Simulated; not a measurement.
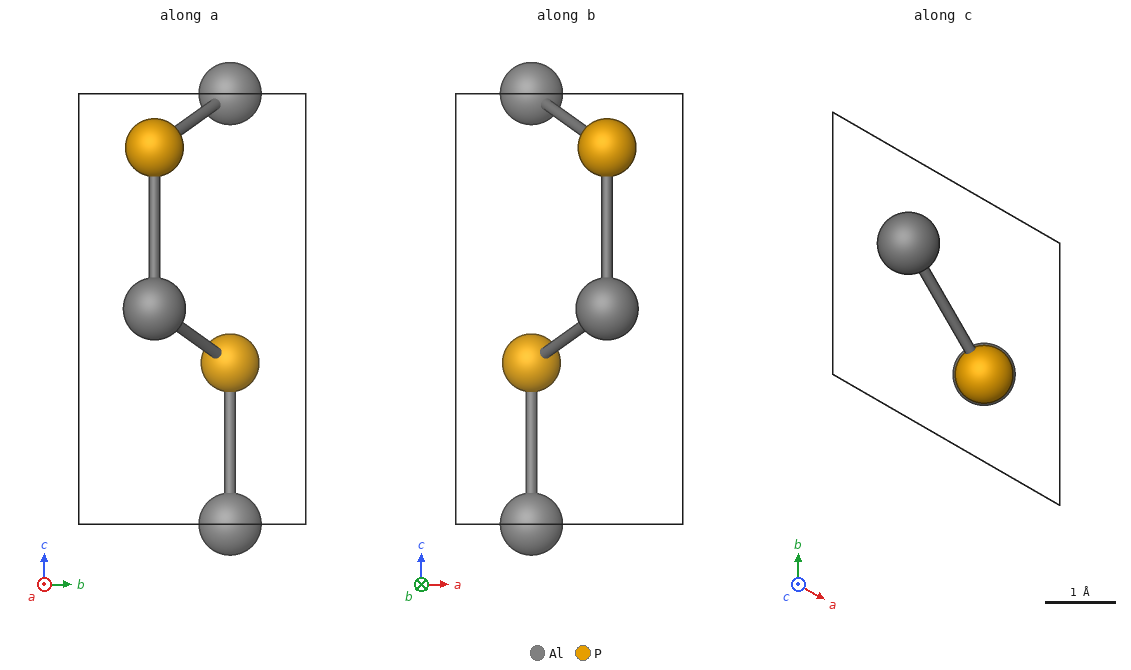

Drawn in the ball-and-stick manner and seen along the a axis, along the b axis and along the c axis. Thin lines show the conventional unit cell, with boundary atoms drawn in all their periodic places.

Lattice parameters: a = 3.7506 Å, b = 3.7506 Å, c = 6.1615 Å, α = 90.000°, β = 90.000°, γ = 120.000°.

Q: From the views, write a CIF in P1 with every atom of the cell.

A:
```cif
data_structure
_symmetry_space_group_name_H-M 'P 1'
_symmetry_Int_Tables_number 1
_cell_length_a 3.7506
_cell_length_b 3.7506
_cell_length_c 6.1615
_cell_angle_alpha 90.000
_cell_angle_beta 90.000
_cell_angle_gamma 120.000
_cell_volume 75.06
loop_
_atom_site_label
_atom_site_type_symbol
_atom_site_fract_x
_atom_site_fract_y
_atom_site_fract_z
_atom_site_occupancy
Al1 Al 0.3333 0.6667 0.0003 1
Al2 Al 0.6667 0.3333 0.5003 1
P1 P 0.3333 0.6667 0.3747 1
P2 P 0.6667 0.3333 0.8747 1
```

The structure comes from a structure type filled with these elements by a generator (whether the compound takes this form wasn't checked). Earlier steps of the study, as a rule a relaxation of our own, may have changed the cell and positions, so they can lie some per cent off the listed ones. An electronic-structure calculation with the program was run on it.

Run time: the run behind this (4 atoms in its input) took 12 s of wall time on one NVIDIA H100 GPU, with 2 threads of AMD EPYC 7R13 (Zen 3). The host was shared, so the time is rough. The program was a development build.
